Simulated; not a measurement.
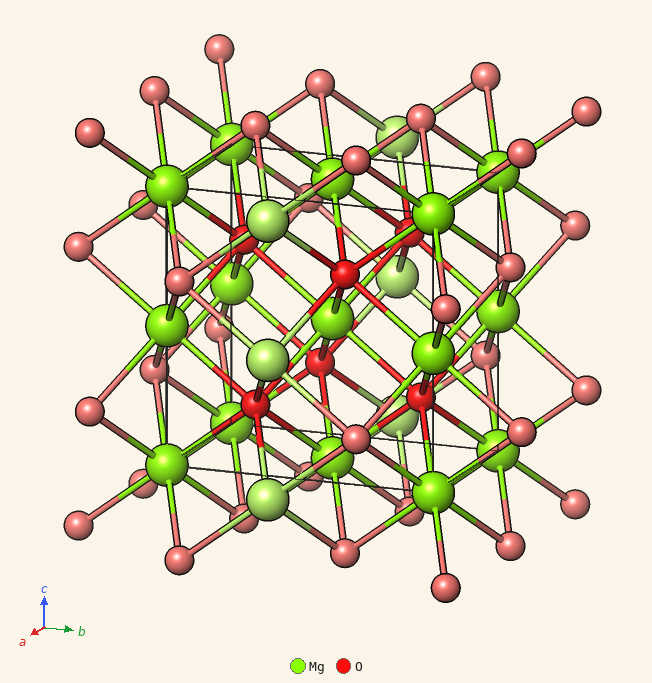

Drawn in the ball-and-stick manner and seen slightly off an axis. Atoms at the boundary of the conventional unit cell (the box) are drawn once for each face, edge or corner they touch. The first bonded neighbours in the surrounding cells are also shown, in fainter colours.

MgO, space group Cmcm (No. 63), a = 3.070 Å, b = 5.063 Å, c = 5.092 Å, α = 90.00°, β = 90.00°, γ = 90.00°. Source of the structure: a structure type filled with these elements by a generator (whether the compound takes this form wasn't checked). The cell was then strained or its atoms displaced on purpose. A calculation with the program used it as input.

This one geometry was computed with an electronic-structure code (DFT, plane waves, PAW) at three levels of theory: PBE, r2SCAN and HSE06. It was relaxed with r2SCAN and then strained.

Question: Which level gives the highest pressure at this volume, and what does that say about its equilibrium volume?

Answer: Highest: PBE (-1.2 GPa), which points to the largest equilibrium volume. Lowest, with the smallest volume: r2SCAN (-6.6 GPa) and HSE06 (-6.9 GPa). Levels within 0.5 GPa of each other can't be told apart.

Question: How does the band gap change with the level of theory?

Answer: PBE: a gap of 4.04 eV, direct; r2SCAN: a gap of 4.89 eV, direct; HSE06: a gap of 5.74 eV, direct.

Question: Collect the results in a table.

Answer:
| level | cutoff (eV) | k-mesh of the run's cell | gap (eV) | pressure (GPa) |
| --- | --- | --- | --- | --- |
| PBE | 420 | 12×12×6 | 4.04 | -1.2 |
| r2SCAN | 500 | 12×12×6 | 4.89 | -6.6 |
| HSE06 | 420 | 9×9×4 | 5.74 | -6.9 |

Gaps are taken on the k-mesh, the band path or extra points of each run.

Wall times with 4 atoms in the input: PBE single point, 3.8 s; r2SCAN single point, 8.2 s; HSE06 single point, 98 s. They ran on 4 threads of Arm Neoverse N1. Launch command: `dft run input.yaml --threads 4 --pin off --max-ram 3686MiB --backend cpu --events-out ev --progress --plain --runs-dir out`. Each time covers all that its run computed. The hosts were shared, so the times are rough. The program was a development build.
